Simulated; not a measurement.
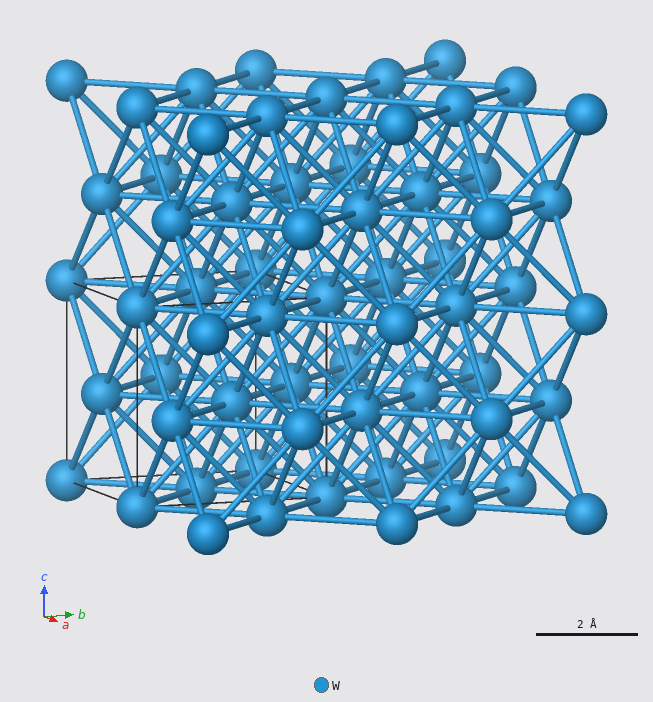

Figure 1. The structure as given in the input (ball-and-stick view of the cell 4 times as large as that of the calculation, set on its symmetry axes, repeated 2 × 2 × 2, seen slightly off an axis). Near neighbours in the crystal (not all of them lie inside the picture): W has 12 W at 2.84 Å.

# Geometry relaxation of W

W (Fm-3m, 1 atom in the cell), computed with DFT, PBE, PAW with the program's default frozen-core files, scalar-relativistic, no spin polarisation.

The structure was built on a prototype by a generator; it need not be a known phase. It belongs to a series of runs on one base structure; here: cell relaxed at zero pressure.

### Output
```
Engine: dft, x86_64-unknown-linux-gnu
Pseudopotentials: kind: paw
Pseudopotential: W, paw, valence charge 14, recommended cutoff 420 eV (normal), W.paw
Functional definition: PBE
  parameter kappa = 0.804
  parameter beta = 0.06672455060314922
  exchange = pbe_x(kappa = kappa, mu = beta*pi^2/3)
  correlation = pbe_c(beta = beta)
Crystal: 1 atoms, lattice volume = 16.145 Å³
Basis set: ecut = 420 eV, 331 PW (Γ), exchange–correlation on 40×40×40 points (8 copies of the dense FFT grid, shifted against one another)
Bands: 11, of which v1, the nominal top of the filled ones, is band 7 counted from 1 (6 counted from 0)
Symmetry: 48 space group operations
Space group: Fm-3m (ITA 225), of the structure as read, at distance tolerance 2.5e-5 Å
k-points: 165 of 4913
Non-local potential: W, projectors of the file, l = 0: 3, l = 1: 2, l = 2: 2, l = 3: 1
PAW form: soft (Blöchl's): semilocal exchange-correlation on the pseudo side does not see the compensation charge
PAW one-centre angular grid: W, 590 points (default); XC on 64 Gauss nodes
Initial density: superposition of atomic densities (neutral atoms: chi_scale 0, normalization atom), corrected by the library's trained network
Initial wavefunctions: pseudopotential atomic-orbital guess
Functional: x = pbe(κ = 0.804, μ = 0.2195149727645171), c = pbe(β = 0.06672455060314922)
SCF iter   1: F=—  HF=-10384.346129 eV  |F-HF|=—  |Δ(HF+E_count)|=         —  Δρ=2.93e-3  dr2=1.28e-3  ethr=1.77e-3  ⟨swp⟩=5.0  Hψ=9685  notcnv=0
preconditioner: auto → none  [metal: Δε(μ)=0.004 eV  Ē_g=8.661 eV  σ=0.080 eV  W_gap=0.01  n_scr=0 (ndim 8)  ℏωp=22.6 eV  f_vac=0.000  D(μ)=1.33/eV (n_scr^D=14)]
SCF iter   2: F=—  HF=-10384.345463 eV  |F-HF|=—  |Δ(HF+E_count)|=   6.66e-4  Δρ=9.29e-4  dr2=6.45e-5  ethr=9.13e-6  ⟨swp⟩=2.3  Hψ=3626  notcnv=0
SCF iter   3: F=—  HF=-10384.345482 eV  |F-HF|=—  |Δ(HF+E_count)|=   1.88e-5  Δρ=3.06e-4  dr2=3.92e-6  ethr=4.61e-7  ⟨swp⟩=2.7  Hψ=2742  notcnv=0
iter 4 did not close the SCF: its close was put off for the readings that it lacked (scf_convergence_deferred on its scf_iter line)
SCF iter   4: F=-10384.345487 eV  HF=-10384.345487 eV  |F-HF|=4.85e-8  |Δ(HF+E_count)|=   4.60e-6  Δρ=2.66e-5  dr2=6.07e-8  ethr=2.80e-8  ⟨swp⟩=2.6  Hψ=2934  notcnv=0
iter 5 did not close the SCF: its close was put off for the readings that it lacked (scf_convergence_deferred on its scf_iter line)
SCF iter   5: F=-10384.345487 eV  HF=-10384.345487 eV  |F-HF|=3.82e-10  |Δ(HF+E_count)|=   3.07e-8  Δρ=4.05e-6  dr2=5.87e-10  ethr=4.34e-10  ⟨swp⟩=2.0  Hψ=2926  notcnv=0
SCF iter   6: F=-10384.345487 eV  HF=-10384.345487 eV  |F-HF|=9.09e-12  |Δ(HF+E_count)|=  4.75e-10  Δρ=5.05e-7  dr2=1.91e-11  ethr=4.19e-12  ⟨swp⟩=4.2  Hψ=8839  notcnv=0
SCF 1 converged in 6 iterations: F = -10384.345487 eV  dr2 = 1.91e-11
  greatest PAW one-centre occupation: 1.000 electrons in one spin orbital (limit 2), on the W atom at site 0 (counted from 0), in its partial waves of l = 0
relax step   1: F+E_penalty+E_count = -10384.34548688 eV  Δ(F+E_penalty+E_count) = +0.000e0 eV  max|allowed force component| = 0.000e0 eV/Å  Δτ_max = 0.0000 Å  P = +5.612 GPa  Ω = 16.145 Å³  (6 SCF iters, dr2 threshold 1.00e-7 eV, accepted)
Crystal: 1 atoms, lattice volume = 17.369 Å³
Initial density: handed on by an earlier stage of this run
Initial wavefunctions: those handed on with the density
iter 1 solved again at ethr=4.73e-6 eV; its pass at ethr=3.10e-3 eV (dr2=6.62e-4 eV) is discarded
SCF iter   1: F=—  HF=-10384.310244 eV  |F-HF|=—  |Δ(HF+E_count)|=         —  Δρ=2.56e-3  dr2=6.39e-4  ethr=4.73e-6  ⟨swp⟩=2.0  Hψ=13580  notcnv=0
preconditioner: auto → none  [metal: Δε(μ)=0.018 eV  Ē_g=8.026 eV  σ=0.080 eV  W_gap=0.06  n_scr=0 (ndim 8)  ℏωp=21.8 eV  f_vac=0.000  D(μ)=1.40/eV (n_scr^D=14)]
SCF iter   2: F=—  HF=-10384.310191 eV  |F-HF|=—  |Δ(HF+E_count)|=   5.32e-5  Δρ=1.12e-3  dr2=8.47e-5  ethr=4.56e-6  ⟨swp⟩=2.7  Hψ=2888  notcnv=0
SCF iter   3: F=—  HF=-10384.310223 eV  |F-HF|=—  |Δ(HF+E_count)|=   3.24e-5  Δρ=2.67e-4  dr2=4.08e-6  ethr=6.05e-7  ⟨swp⟩=1.1  Hψ=1850  notcnv=0
SCF iter   4: F=-10384.310225 eV  HF=-10384.310225 eV  |F-HF|=1.81e-8  |Δ(HF+E_count)|=   2.18e-6  Δρ=2.50e-5  dr2=3.35e-8  ethr=7.14e-10  ⟨swp⟩=6.6  Hψ=10427  notcnv=0
SCF 2 converged in 4 iterations: F = -10384.310225 eV  dr2 = 3.35e-8
relax step   2: F+E_penalty+E_count = -10384.31022531 eV  Δ(F+E_penalty+E_count) = +3.526e-2 eV  max|allowed force component| = 0.000e0 eV/Å  Δτ_max = 0.0000 Å  P = -13.546 GPa  Ω = 17.369 Å³  energy of the carried Pulay correction = -4.906e-4 eV  (4 SCF iters, dr2 threshold 1.00e-7 eV, rejected (line search))
Crystal: 1 atoms, lattice volume = 16.485 Å³
iter 1 solved again at ethr=1.65e-6 eV; its pass at ethr=3.10e-3 eV (dr2=2.30e-4 eV) is discarded
SCF iter   1: F=—  HF=-10384.350737 eV  |F-HF|=—  |Δ(HF+E_count)|=         —  Δρ=1.79e-3  dr2=2.76e-4  ethr=1.65e-6  ⟨swp⟩=2.5  Hψ=13295  notcnv=0
preconditioner: auto → none  [metal: Δε(μ)=0.020 eV  Ē_g=8.472 eV  σ=0.080 eV  W_gap=0.06  n_scr=0 (ndim 8)  ℏωp=22.4 eV  f_vac=0.000  D(μ)=1.37/eV (n_scr^D=14)]
SCF iter   2: F=—  HF=-10384.350718 eV  |F-HF|=—  |Δ(HF+E_count)|=   1.83e-5  Δρ=7.97e-4  dr2=4.00e-5  ethr=1.65e-6  ⟨swp⟩=2.6  Hψ=2930  notcnv=0
SCF iter   3: F=—  HF=-10384.350730 eV  |F-HF|=—  |Δ(HF+E_count)|=   1.19e-5  Δρ=1.69e-4  dr2=1.50e-6  ethr=2.86e-7  ⟨swp⟩=1.2  Hψ=1898  notcnv=0
SCF iter   4: F=—  HF=-10384.350731 eV  |F-HF|=—  |Δ(HF+E_count)|=   5.81e-7  Δρ=1.75e-5  dr2=1.48e-8  ethr=1.07e-8  ⟨swp⟩=2.4  Hψ=2633  notcnv=0
SCF iter   5: F=—  HF=-10384.350731 eV  |F-HF|=—  |Δ(HF+E_count)|=   8.49e-9  Δρ=1.22e-6  dr2=1.71e-10  ethr=1.06e-10  ⟨swp⟩=1.8  Hψ=2366  notcnv=0
SCF iter   6: F=-10384.350731 eV  HF=-10384.350731 eV  |F-HF|=5.46e-12  |Δ(HF+E_count)|=  4.18e-11  Δρ=8.63e-8  dr2=4.44e-13  ethr=1.00e-12  ⟨swp⟩=6.1  Hψ=7341  notcnv=0
SCF 3 converged in 6 iterations: F = -10384.350731 eV  dr2 = 4.44e-13
relax step   3: F+E_penalty+E_count = -10384.35073070 eV  Δ(F+E_penalty+E_count) = -5.244e-3 eV  max|allowed force component| = 0.000e0 eV/Å  Δτ_max = 0.0000 Å  P = -0.438 GPa  Ω = 16.485 Å³  energy of the carried Pulay correction = -1.401e-4 eV  (6 SCF iters, accepted)
Crystal: 1 atoms, lattice volume = 16.460 Å³
iter 1 solved again at ethr=4.59e-9 eV; its pass at ethr=3.10e-3 eV (dr2=6.42e-7 eV) is discarded
SCF iter   1: F=—  HF=-10384.350778 eV  |F-HF|=—  |Δ(HF+E_count)|=         —  Δρ=5.49e-5  dr2=2.85e-7  ethr=4.59e-9  ⟨swp⟩=2.2  Hψ=11914  notcnv=0
preconditioner: auto → none  [metal: Δε(μ)=0.019 eV  Ē_g=8.488 eV  σ=0.080 eV  W_gap=0.06  n_scr=0 (ndim 8)  ℏωp=22.4 eV  f_vac=0.000  D(μ)=1.37/eV (n_scr^D=14)]
SCF iter   2: F=-10384.350776 eV  HF=-10384.350776 eV  |F-HF|=1.22e-8  |Δ(HF+E_count)|=   1.31e-6  Δρ=2.34e-5  dr2=3.38e-8  ethr=7.14e-10  ⟨swp⟩=6.0  Hψ=10113  notcnv=0
SCF 4 converged in 2 iterations: F = -10384.350776 eV  dr2 = 3.38e-8
relax step   4: F+E_penalty+E_count = -10384.35077621 eV  Δ(F+E_penalty+E_count) = -4.551e-5 eV  max|allowed force component| = 0.000e0 eV/Å  Δτ_max = 0.0000 Å  P = -0.012 GPa  Ω = 16.460 Å³  energy of the carried Pulay correction = -1.298e-4 eV  (2 SCF iters, dr2 threshold 1.00e-7 eV, accepted)
Initial wavefunctions: pseudopotential atomic-orbital guess (no wavefunctions were taken with the density)
iter 1 solved again at ethr=3.06e-8 eV; its pass at ethr=3.10e-3 eV (dr2=4.28e-6 eV) is discarded
SCF iter   1: F=—  HF=-10384.350896 eV  |F-HF|=—  |Δ(HF+E_count)|=         —  Δρ=1.79e-4  dr2=2.19e-7  ethr=3.06e-8  ⟨swp⟩=3.0  Hψ=14811  notcnv=0
SCF iter   2: F=—  HF=-10384.350901 eV  |F-HF|=—  |Δ(HF+E_count)|=   5.22e-6  Δρ=8.94e-5  dr2=5.25e-8  ethr=1.56e-9  ⟨swp⟩=1.0  Hψ=1817  notcnv=0
SCF iter   3: F=—  HF=-10384.350903 eV  |F-HF|=—  |Δ(HF+E_count)|=   1.84e-6  Δρ=1.75e-6  dr2=7.95e-11  ethr=3.75e-10  ⟨swp⟩=1.2  Hψ=1999  notcnv=0
SCF iter   4: F=-10384.350903 eV  HF=-10384.350903 eV  |F-HF|=7.28e-12  |Δ(HF+E_count)|=  3.60e-10  Δρ=8.31e-8  dr2=9.53e-13  ethr=1.00e-12  ⟨swp⟩=6.6  Hψ=8168  notcnv=0
SCF 5 converged in 4 iterations: F = -10384.350903 eV  dr2 = 9.53e-13
relax step   5: F+E_penalty+E_count = -10384.35090325 eV  Δ(F+E_penalty+E_count) = -1.270e-4 eV  max|allowed force component| = 0.000e0 eV/Å  Δτ_max = 0.0000 Å  P = -0.013 GPa  Ω = 16.460 Å³  stress off target by 1.31e-2 GPa  SCF on the basis re-selected at this cell (its energy is not comparable with the rows above)  (4 SCF iters)
```

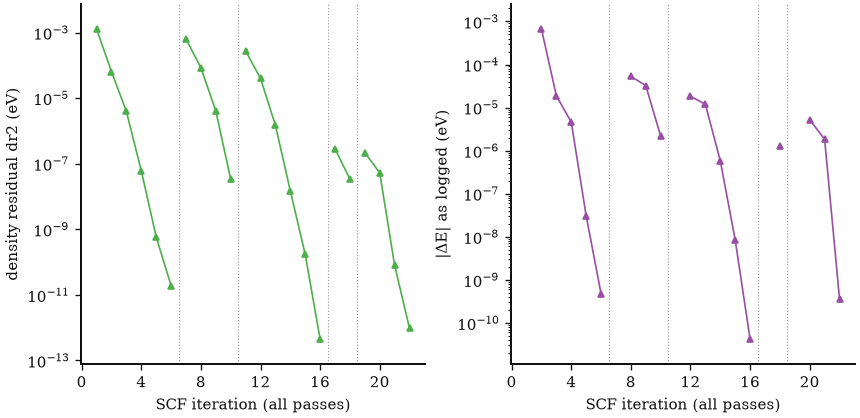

Figure 2. Convergence of the self-consistent field: density residual dr2 and size of the energy change against the SCF iteration. The dotted lines part the SCF passes of the relaxation: geometry steps, rejected trials and re-solves on a re-selected basis. The 5 passes take 2 to 6 iterations each, 22 in all.

```
basis re-selected at this cell: Δ(F+E_penalty+E_count) = -1.270e-4 eV, ΔP = -0.001 GPa vs the last step (what re-selecting the basis moved, of the pressure what is left beyond the Pulay correction that the steps carried, after the strain that the cell walked since its last selection, with what the two solves' SCF thresholds leave and, on support functions, any second-order correction that the steps lacked; it is no measure of the basis error at this ecutwfc). This SCF's stress stands 1.31e-2 GPa from its target on what of the cell is left free (relax.cell.stress_tol is 5.00e-2 GPa) and its largest allowed force component is 0.00e0 eV/Å (relax.f_tol is 5.00e-3 eV/Å): within both
SCF converged after 4 iterations
Free energy (F): -10384.350903 eV
Harris-Foulkes:  -10384.350903 eV  (|F-HF|=7.28e-12)
Internal energy: -10384.322888 eV  (E = F + TS)
E sigma→0 (E₀):  -10384.336896 eV
Entropy (-TS):   -0.028015 eV (-28.015 meV/atom)
Fermi energy:    21.221677 eV
--- Per-component energies (eV) ---
  E_band       = -92.902557
  E_kinetic    = 449.025729
  E_local      = -626.191050  (includes V_loc(G=0)·N_el)
  E_nonlocal   = 0.709437
  E_hartree    = 223.275586
  E_xc         = -266.441954
  E_vxc        = -238.142864  (∫ρ·V_xc dr)
  E_paw        = -8562.415478  (= ΣΔE_a)
  E_vpaw       = -124.854950  (= ΣTr[D̂ρ^β])
  E_aug_tail   = -0.000056  (compensation charges beyond the density's cutoff)
  E_ewald      = -1602.285102
  E_smearing   = -0.028015  (= −TS)
  E_closure    = 0.000000  (closes the sum)
  Σ components = -10384.350903   (vs F -10384.350903, Δ=0.00e0)
--- Forces (eV/Å), atoms counted from 1 ---
  atom   1  W     -0.00000000    -0.00000000    -0.00000000
  max |Σ_I F_I| component: 4.11e-32 eV/Å
--- Stress (GPa, compression-positive) ---
       -0.013128      -0.000000      -0.000000
       -0.000000      -0.013128      -0.000000
       -0.000000      -0.000000      -0.013128
  P = ⅓ Tr σ = -0.0131 GPa (-0.131 kbar)
--- Band table (eV; the first three rows and the last of 165) ---
  k-point 0: bands = ["-52.3798", "-16.0536", "-16.0536", "-16.0536", "12.2487", "20.6568", "20.6568", "20.6568", "23.7721", "23.7721", "34.0001"]
  k-point 1: bands = ["-52.3763", "-16.0947", "-16.0589", "-16.0589", "12.4006", "20.5393", "20.7284", "20.7284", "23.7067", "23.7067", "34.3035"]
  k-point 2: bands = ["-52.3661", "-16.2113", "-16.0739", "-16.0739", "12.8381", "20.2412", "20.9114", "20.9114", "23.5655", "23.5655", "35.1020"]
  k-point 164: bands = ["-52.2401", "-16.8366", "-16.7661", "-16.4721", "17.5125", "18.9459", "19.4169", "22.5902", "26.8386", "30.7167", "32.2740"]
--- Relaxed structure (4 steps of the walk, 3 accepted, 1 SCFs on fresh bases) ---
  F+E_penalty+E_count = -10384.35090325 eV   max|allowed force component| = 0.000e0 eV/Å   (the final SCF, on the basis selected at the relaxed cell)
  cell:  # Å, volume = 16.4601 Å³
    - [2.1655388731811475e-34, 2.018990896105914, 2.018990896105914]
    - [2.018990896105914, 1.5286058506681552e-34, 2.018990896105914]
    - [2.018990896105914, 2.018990896105914, 8.916901057567284e-35]
  atoms:
    - { symbol: W, position: [0.0, 0.0, 0.0] }
```

### File v_z.tsv
```
# z_ang	v_es[eV]	v_tot[eV]
# format = dft-planar-average/11
# xc	pbe
# density_cutoff_ev	1680
# datasets	W=:simpson_from_first_knot:soft
# lattice	0.000000000	2.018990896	2.018990896
# lattice	2.018990896	0.000000000	2.018990896
# lattice	2.018990896	2.018990896	0.000000000
# sites	1
# site	74	0.000000000	0.000000000	0.000000000
0.000000	-5.997744e-1	-1.717209e1
0.142764	-1.272921e-1	-1.655281e1
0.285528	1.257950e0	-1.472417e1
0.428293	3.457708e0	-1.180839e1
0.571057	6.303121e0	-8.043838e0
0.713821	9.546563e0	-3.796396e0
0.856585	1.285711e1	4.406782e-1
0.999350	1.583513e1	4.145859e0
1.142114	1.808437e1	6.869686e0
1.284878	1.937751e1	8.381647e0
1.427642	1.977439e1	8.827698e0
1.570406	1.937751e1	8.381647e0
1.713171	1.808437e1	6.869686e0
1.855935	1.583513e1	4.145859e0
1.998699	1.285711e1	4.406782e-1
2.141463	9.546563e0	-3.796396e0
2.284227	6.303121e0	-8.043838e0
2.426992	3.457708e0	-1.180839e1
2.569756	1.257950e0	-1.472417e1
2.712520	-1.272921e-1	-1.655281e1
```

### Trajectory as extended XYZ (Å, eV, eV/Å), 5 frames, from step=1 to step=5
```
1
Lattice="0.0000 2.0060 2.0060 2.0060 0.0000 2.0060 2.0060 2.0060 0.0000" Properties=species:S:1:pos:R:3:forces:R:3 step=1 energy=-10384.34549 pressure_GPa=5.61
W     0.0000    0.0000    0.0000    0.0000   0.0000   0.0000
1
Lattice="0.0000 2.0555 2.0555 2.0555 0.0000 2.0555 2.0555 2.0555 0.0000" Properties=species:S:1:pos:R:3:forces:R:3 step=2 energy=-10384.31022 pressure_GPa=-13.55 accepted=F
W     0.0000    0.0000    0.0000    0.0000   0.0000   0.0000
1
Lattice="0.0000 2.0200 2.0200 2.0200 0.0000 2.0200 2.0200 2.0200 0.0000" Properties=species:S:1:pos:R:3:forces:R:3 step=3 energy=-10384.35073 pressure_GPa=-0.44
W     0.0000    0.0000    0.0000    0.0000   0.0000   0.0000
1
Lattice="0.0000 2.0190 2.0190 2.0190 0.0000 2.0190 2.0190 2.0190 0.0000" Properties=species:S:1:pos:R:3:forces:R:3 step=4 energy=-10384.35078 pressure_GPa=-0.01
W     0.0000    0.0000    0.0000    0.0000   0.0000   0.0000
1
Lattice="0.0000 2.0190 2.0190 2.0190 0.0000 2.0190 2.0190 2.0190 0.0000" Properties=species:S:1:pos:R:3:forces:R:3 step=5 energy=-10384.35090 pressure_GPa=-0.01
W     0.0000    0.0000    0.0000    0.0000   0.0000   0.0000
```

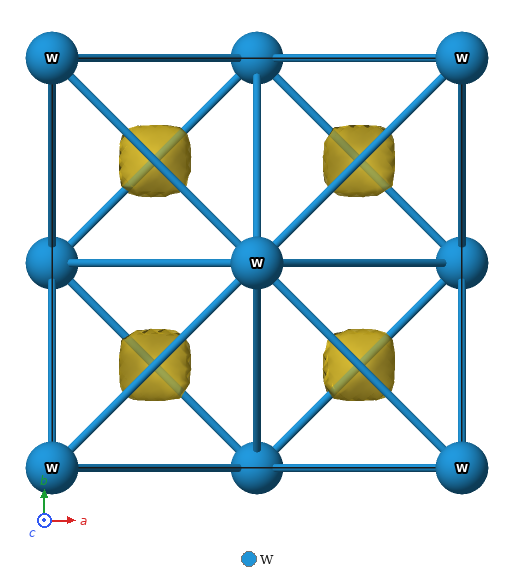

Figure 3. Isosurface of the ELF at 0.5 (yellow), seen along the c axis. Core shells and regions of very low density are left out. Sticks mark near contacts. The outline is the cell set on symmetry axes. Profiles from the grid: W–W (2.86 Å): the ELF is about 0.35 at the midpoint, as expected for nearly free electrons, as in a simple metal. The plotted fields are those of the smooth pseudo-waves, so they aren't physical inside the PAW spheres.

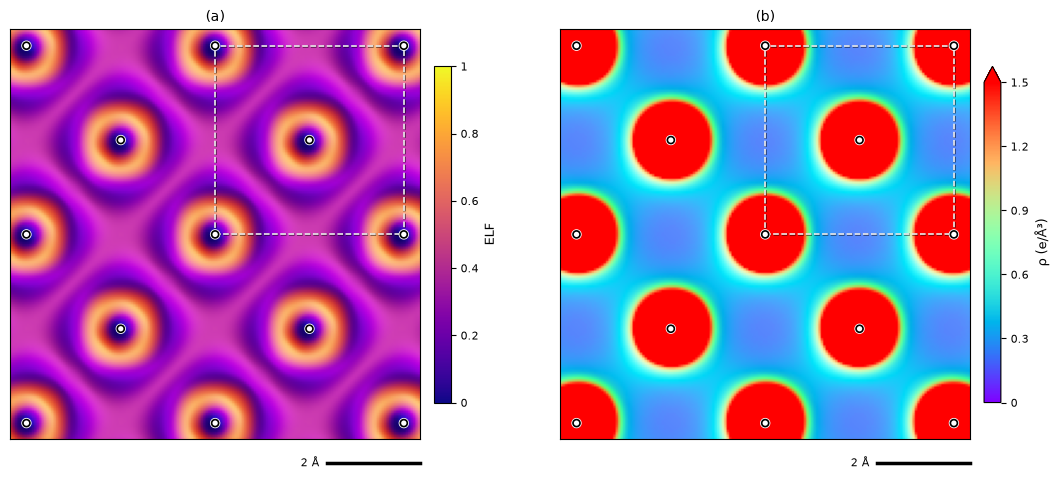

Figure 4. (a) electron localisation function; (b) valence charge density (pseudo) on the (001) plane of the conventional cell. Circles mark the nuclei in the plane (W). W–W (2.86 Å): ρ at the midpoint is about 0.35 e/Å³; the ELF is about 0.35 at the midpoint, as expected for nearly free electrons, as in a simple metal. Away from the nuclei the density in this plane falls to 0.19 e/Å³ at its lowest. The strong features right at W lie inside the PAW spheres (semicore, d or f shells) and say nothing about bonding.

The run was set up as follows.

### Input file
```yaml
crystal:
  lattice:
    - [0.0, 2.0060235071, 2.0060235071]
    - [2.0060235071, 0.0, 2.0060235071]
    - [2.0060235071, 2.0060235071, 0.0]
  atoms:
    - { symbol: W, position: [0.0, 0.0, 0.0] }
kpoints:
  mp_grid: { grid: [17, 17, 17] }
scf:
  occupations: { method: fermi_dirac, width: 0.08 }
hamiltonian:
  xc: pbe
  pseudopotentials: { kind: paw }
output:
  forces: true
  stress: true
  write_density: true
  write_potential: true
  elf: true
  volumetric_format: npy
relax:
  f_tol: 0.005
  max_steps: 40
  cell: {}
```

Launch command:
```bash
dft run input.yaml --threads 1 --pin off --max-ram 3584MiB --backend cpu --events-out ev --progress --plain --runs-dir out
```

### Key numbers

```csv
quantity,value
outcome,converged
space group (tolerance 0.01 Å),Fm-3m (225)
electrons treated,14
free energy,−10384.3509 eV
Fermi energy,21.222 eV
pressure,−0.01 GPa
final volume,16.46 Å³
largest force (length of the vector) at the end,under 0.001 eV/Å
final cell,"a = 2.855 Å, b = 2.855 Å, c = 2.855 Å, α = 60.00°, β = 60.00°, γ = 60.00°"
hardware,"1 thread of Intel Xeon (Granite Rapids), 64 GiB of memory available, shared host"
wall time,3.9 s
peak memory,0.38 GiB
```

Spin–orbit coupling is left out, which matters for W.
